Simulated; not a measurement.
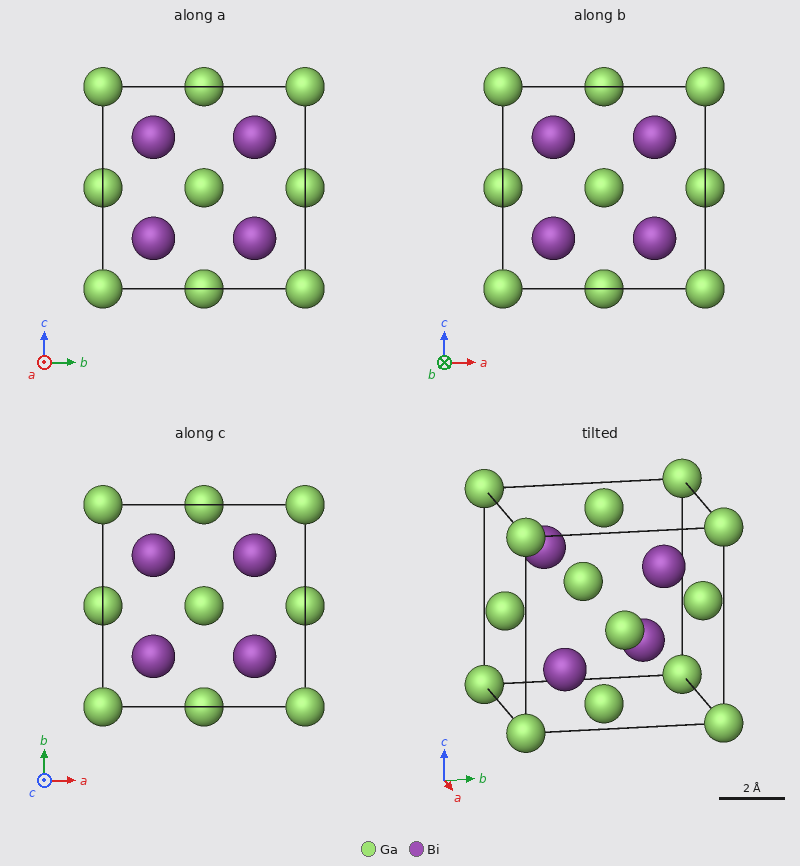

We look at a spheres-only model of the crystal along the a axis, along the b axis, along the c axis and slightly off an axis. The outline marks the conventional unit cell.

Lattice parameters: a = 6.2714 Å, b = 6.2714 Å, c = 6.2714 Å, α = 90.000°, β = 90.000°, γ = 90.000°.

Write the structure as a CIF in P1 with every atom of the cell.

```cif
data_structure
_symmetry_space_group_name_H-M 'P 1'
_symmetry_Int_Tables_number 1
_cell_length_a 6.2714
_cell_length_b 6.2714
_cell_length_c 6.2714
_cell_angle_alpha 90.000
_cell_angle_beta 90.000
_cell_angle_gamma 90.000
_cell_volume 246.66
loop_
_atom_site_label
_atom_site_type_symbol
_atom_site_fract_x
_atom_site_fract_y
_atom_site_fract_z
_atom_site_occupancy
Ga1 Ga 0.0000 0.0000 0.0000 1
Bi1 Bi 0.2500 0.2500 0.7500 1
Ga2 Ga 0.0000 0.5000 0.5000 1
Bi2 Bi 0.2500 0.7500 0.2500 1
Ga3 Ga 0.5000 0.0000 0.5000 1
Bi3 Bi 0.7500 0.2500 0.2500 1
Ga4 Ga 0.5000 0.5000 0.0000 1
Bi4 Bi 0.7500 0.7500 0.7500 1
```

It goes back to a structure type filled with these elements by a generator (whether the compound takes this form wasn't checked). Earlier steps of the study may have refined or changed the cell and positions. It was the input of a calculation with the program.

The PBEsol single point behind this (2 atoms in its input) took 3.5 s (wall time) on one thread (processor not recorded). Launch command: `dft run input.yaml --threads 1 --pin off --max-ram 1228MiB --backend cpu --events-out ev --progress --plain --runs-dir out`. The program was a development build.
